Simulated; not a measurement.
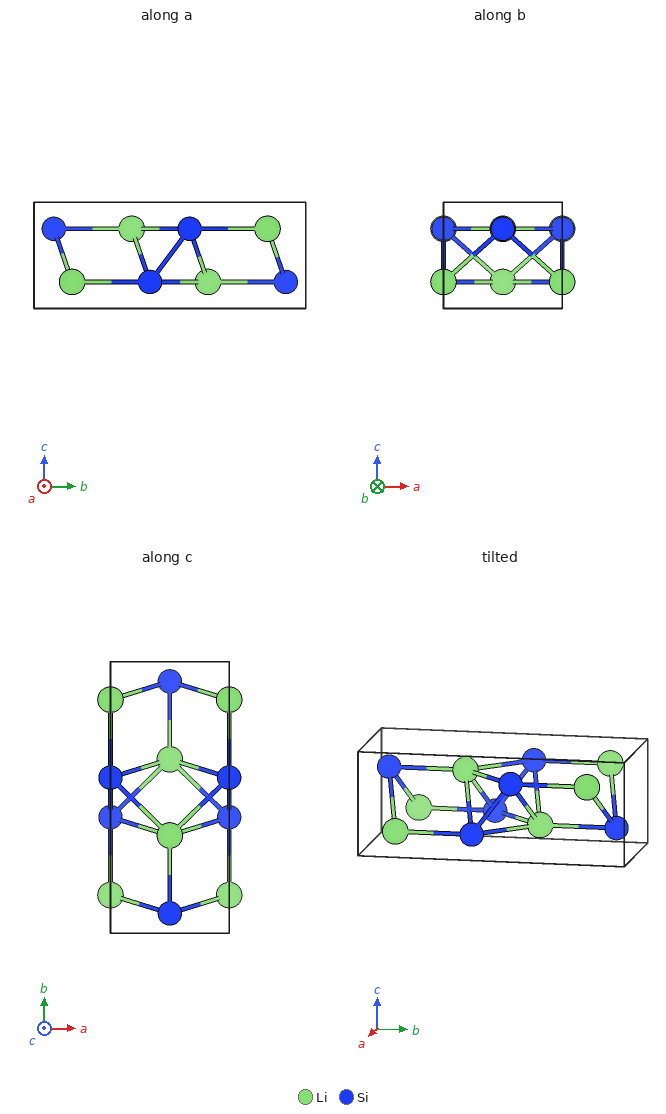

We look at a ball-and-stick model of the crystal along the a axis, along the b axis, along the c axis and slightly off an axis. The conventional unit cell is drawn as a box.

Lattice parameters: a = 4.200 Å, b = 9.614 Å, c = 3.762 Å, α = 90.00°, β = 90.00°, γ = 90.00°. Put a along x and b in the xy plane.

Q: Record the structure as a POSCAR file, with free fractional coordinates to two decimals.

A:
```
Li Si
1.0
     4.200    0.000    0.000
     0.000    9.614    0.000
     0.000    0.000    3.762
Li Si
4 4
Direct
  0.50 0.36 0.75
  0.00 0.14 0.25
  0.00 0.86 0.75
  0.50 0.64 0.25
  0.00 0.43 0.25
  0.50 0.07 0.75
  0.50 0.93 0.25
  0.00 0.57 0.75
```

Origin of the cell: a structure type filled with these elements by a generator (whether the compound takes this form wasn't checked). It was relaxed at fixed volume with DFT PBE, scalar-relativistic, plane waves, PAW.

Time and hardware: the PBE fixed-volume relaxation behind this (4 atoms in its input) took 85 s of wall time on one thread of Arm Neoverse V2, with a peak memory of 0.57 GiB. The host was shared with other jobs. The program was a development build.
